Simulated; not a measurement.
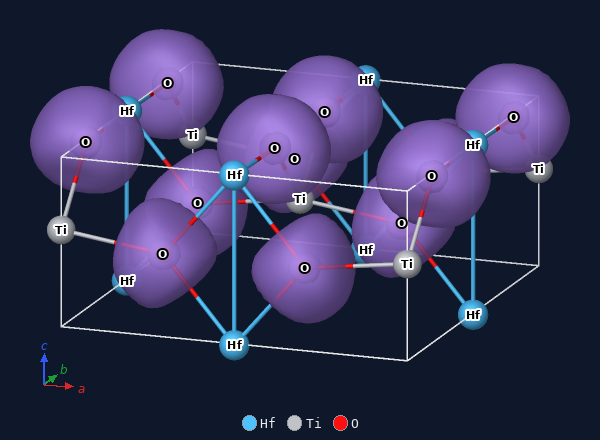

Figure 1: HfTiO4. Isosurface of the ELF at 0.6 (purple), seen slightly off an axis. Core shells and regions of very low density are left out. Sticks mark near contacts.

Space group Cmm2; a structure generated by program, which may or may not match a known phase; computed pressure about −5 GPa in this cell; computed without spin polarisation.

Computed with DFT r2SCAN, scalar-relativistic, plane waves, PAW.

Input

```
crystal:
  lattice:
    - [3.3153673328, -3.4098727541, 0.0]
    - [3.3153673328, 3.4098727541, 0.0]
    - [0.0, 0.0, 3.1651266086]
  atoms:
    - { symbol: Hf, position: [0.5, 0.5, 0.0083272206] }
    - { symbol: Ti, position: [0.0, 0.0, 0.4297957941] }
    - { symbol: O, position: [0.2954065383, 0.2954065383, 0.5119935697] }
    - { symbol: O, position: [0.8096824387, 0.1903175613, 0.0191270441] }
    - { symbol: O, position: [0.1903175613, 0.8096824387, 0.0191270441] }
    - { symbol: O, position: [0.7045934617, 0.7045934617, 0.5119935697] }
basis:
  ecutwfc: 500
kpoints:
  mp_grid: { grid: [6, 6, 8] }
  band_path:
    path:
      - [[0.0, 0.0, 0.0], [0.5, -0.5, 0.0], [0.51366558, -0.48633442, 0.0]]
      - [[0.48633442, 0.48633442, 0.0], [0.0, 0.0, 0.0], [0.0, 0.0, -0.5], [0.48633442, 0.48633442, -0.5]]
      - [[0.51366558, -0.48633442, -0.5], [0.5, -0.5, -0.5], [0.5, -0.5, 0.0]]
      - [[0.0, 0.0, 0.0], [0.5, 0.0, 0.0], [0.5, 0.0, -0.5], [0.0, 0.0, -0.5], [0.5, -0.5, -0.5]]
    npoints: 14
hamiltonian:
  xc: r2scan
scf:
  occupations: { method: gaussian, width: 0.02 }
  n_extra_bands: 15
output:
  forces: true
  stress: true
  eigenvalues: true
  populations: true
  dos: { projected: true, de: 0.02, nscf_kmesh: { grid: [9, 9, 12] } }
  bader: true
  write_density: true
  write_potential: true
  elf: true
  volumetric_format: npy
```

Command:

```sh
dft run input.yaml --threads 4 --pin off --max-ram 8192MiB --backend cpu --events-out ev --progress --plain --runs-dir out
```

Below, planes, directions and counts refer to the conventional cell (a = 6.63 Å, b = 6.82 Å, c = 3.17 Å, α = 90.00°, β = 90.00°, γ = 90.00°).

Q: What do the ELF domains correspond to?

A: The ELF exceeds this value in eight regions wrapped around O (the valence shell of each), counted in one cell of 12 atoms. Regions shared between cells count once. Profiles from the grid: Ti–O (1.84 Å): the ELF peaks at about 0.80 in the valence shell of O, 0.6 Å from its nucleus, and is about 0.25 at the midpoint; no localised pair shows between them. Hf–O (2.08 Å): the ELF peaks at about 0.80 in the valence shell of O, 0.6 Å from its nucleus, and drops to about 0.15 between the two atoms; no shared electron pair shows on this line.

Q: Which way does charge flow, and how much by Bader's partition?

A: Electrons move from Hf and Ti towards O. Bader charges: Hf +2.75, Ti +2.35 and O −1.31 to −1.24 e.

Time and hardware: the r2SCAN single point behind this (6 atoms in its input) took 43 s of wall time on 4 threads of Intel Xeon Platinum 8375C (Ice Lake), with a peak memory of 0.9 GiB. The host was shared, and the program was a development build.
